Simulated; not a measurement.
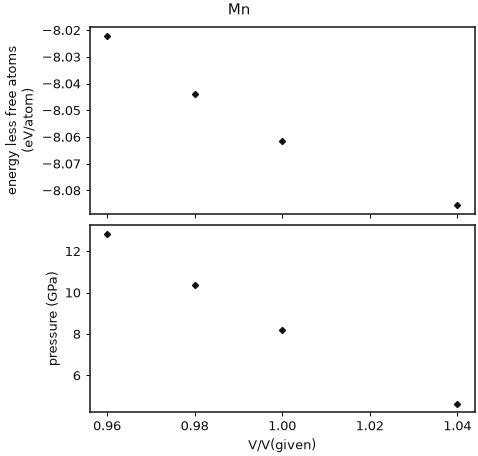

The picture above shows the energy less free atoms and pressure against V/V(given) for Mn, space group Fd-3m (No. 227).

Structure:
```
CELL_PARAMETERS angstrom
0.00000 2.47574 2.47574
2.47574 0.00000 2.47574
2.47574 2.47574 0.00000
ATOMIC_POSITIONS crystal
Mn 0.00000 0.00000 0.00000
Mn 0.25000 0.25000 0.25000
```

How it was computed, with an electronic-structure code: periodic Kohn-Sham DFT of a crystal at fixed atoms, scaled to the stated factor times the given cell; pressure positive in compression, energy less spherical unpolarised free atoms. Level: PBE, collinear spin. The state reached is antiferromagnetic.

- method: all-electron LAPW
- relativity: scalar
- k mesh: 13×13×13
- occupations: Fermi–Dirac
- smearing width: 0.05 eV
- basis error target: 0.5 (meV/atom)
- nucleus: Gaussian

V(given) is 15.17 Å³/atom.

The point at V/V(given) 1.02 is left out of the plot. What does the calculation give there?

```json
{"V/V(given)": "1.02", "energy less free atoms (eV/atom)": "-8.0751", "pressure (GPa)": "6.303"}
```

Keep in mind: the volumes run don't bracket the minimum of the energy, so any equilibrium value is extrapolated; the moment on Mn can depend on the start.

Run times: 5 timed runs behind this (inputs of 2 atoms) needed 6.1 to 6.9 min of wall time each (median 6.5 min), on one thread (processor not recorded). The program was a development build.
